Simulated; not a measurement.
**TaN: density, localisation and related maps**

```xyz
8
Lattice="4.7953 0.0000 0.0000 0.0000 0.0000 -4.7953 0.0000 4.7953 0.0000" Properties=species:S:1:pos:R:3 pbc="T T T"
Ta    2.3976    0.0000   -2.3976
Ta    0.0000    2.3976   -2.3976
Ta    0.0000    0.0000    0.0000
Ta    2.3976    2.3976    0.0000
N     1.1988    1.1988   -3.5965
N     3.5965    3.5965   -3.5965
N     3.5965    1.1988   -1.1988
N     1.1988    3.5965   -1.1988
```

Space group F-43m; started from the zincblende prototype, which need not be the ambient phase; changed on purpose from its base cell (volume × 1.040); computed pressure about −9 GPa in this cell; the program warned that a starting moment wasn't kept; spin-polarised, but the moments vanished.

Level of theory: DFT r2SCAN, scalar-relativistic, plane waves, PAW.

In a PAW calculation such maps are meaningful between the atoms, not at the nuclei.

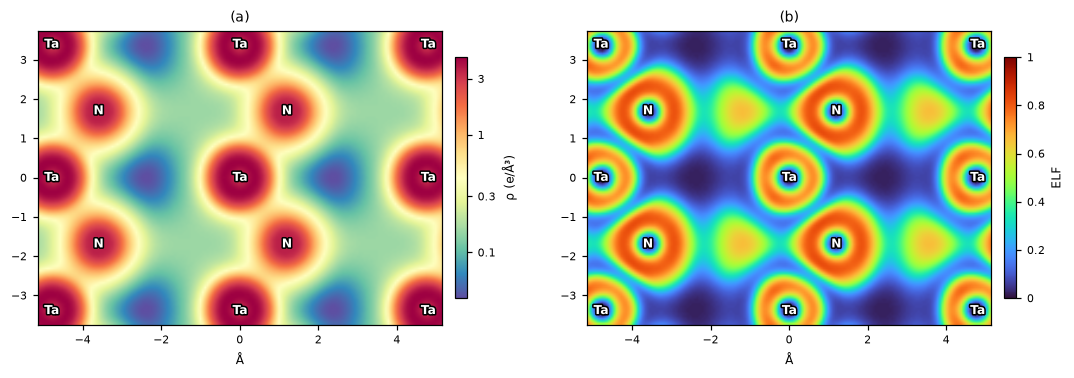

Figure 1. (a) valence pseudo-density; (b) ELF on the (101) plane of the conventional cell.

Question: Read the bonding off the picture.

Answer: Atoms in the plane: Ta and N.
Ta–N (2.08 Å): ρ is about 0.77 e/Å³ halfway; the ELF peaks at about 0.80 in the valence shell of N, 0.6 Å from its nucleus, and drops to about 0.25 between the two atoms (no localised pair shows between them).
Between the atoms the lowest density in this plane is 0.04 e/Å³.
The features right at Ta lie inside the PAW spheres, where the map follows smoothed inner orbitals and isn't to be read closely.

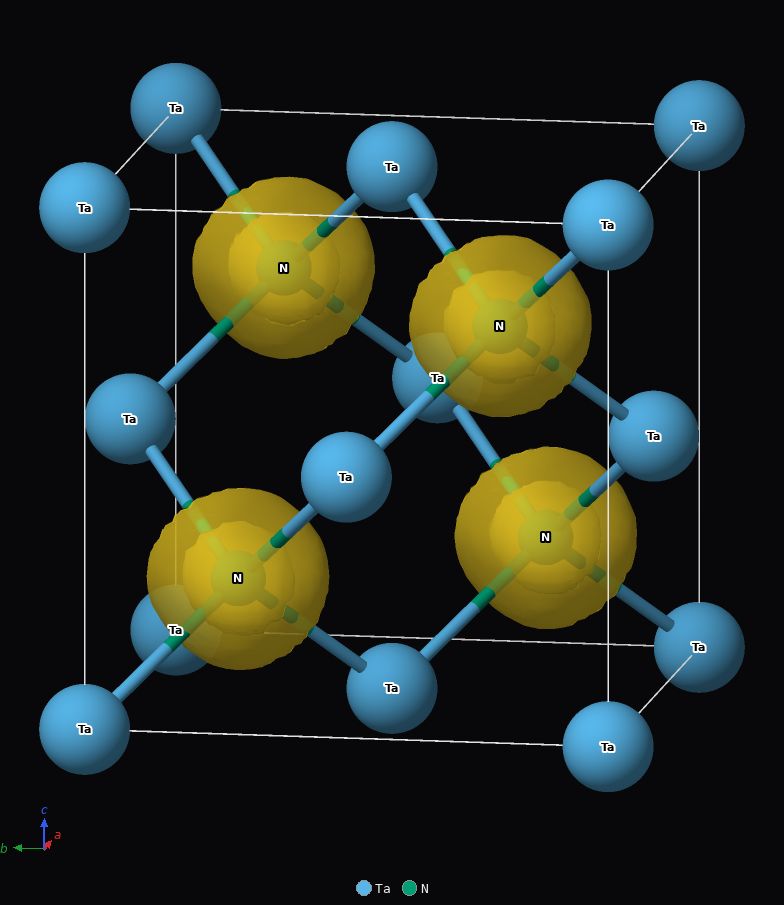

Figure 2. Isosurface of the electron localisation function at 0.75 (yellow), seen at an oblique angle. Core shells and regions of very low density are left out. Sticks mark near contacts.

Question: Identify the bonds, lone pairs and shells in this picture.

Answer: The surface consists of four regions wrapped around N (the valence shell of each), counted in one cell of 8 atoms. Regions shared between cells count once.

Question: Metal or insulator at this level of theory?

Answer: It has no gap at the Fermi level in this calculation; for some compounds with open d or f shells that is a failure of the functional, or of the magnetic order tried, and not a property.

The r2SCAN single point behind this (2 atoms in its input) took 11 s of wall time on 2 threads of Arm Neoverse V2, with a peak memory of 0.43 GiB. Launch command: `dft run input.yaml --threads 2 --pin off --max-ram 2662MiB --backend cpu --events-out ev --progress --plain --runs-dir out`. The host was shared with other jobs. The program was a development build.
